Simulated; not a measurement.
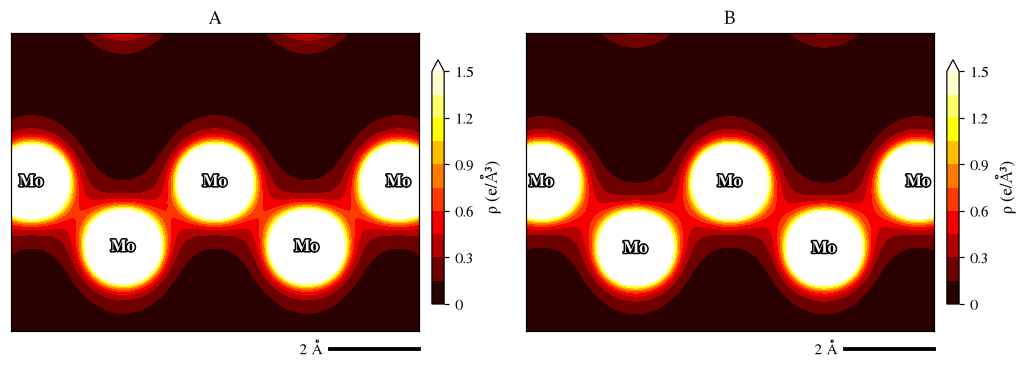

Mo. The valence charge density (pseudo) of two cells that differ in size, on the (011̄) plane of each (indices in the axes of the calculation cell), at one length scale and on one colour scale; one has 24.3 and the other 26.2 Å³ an atom.

Computed with DFT, BLYP, plane waves (420 eV) with PAW, scalar-relativistic.

The larger cell:

```
CELL_PARAMETERS angstrom
0.00000 2.97013 2.97013
2.97013 0.00000 2.97013
2.97013 2.97013 0.00000
ATOMIC_POSITIONS crystal
Mo 0.12500 0.12500 0.12500
Mo 0.87500 0.87500 0.87500
```

The smaller cell: a = 4.094 Å, b = 4.094 Å, c = 4.094 Å, α = 60.00°, β = 60.00°, γ = 60.00°.

Which panel shows the smaller cell, and what does the compression change?

Panel A is the smaller cell, by 7 % in volume. From the larger cell to the smaller, the shortest Mo–Mo contact goes from 2.57 to 2.51 Å, and the density at its midpoint from 0.55 to 0.61 e/Å³.

Timing: of two timed runs behind this (inputs of 2 atoms), the shorter needed 0.91 s of wall time and the longer 1.3 s, on 2 threads of AMD EPYC 9R45 (Zen 5). For example: BLYP equation of state, 0.91 s. The hosts were shared, and the program was a development build.
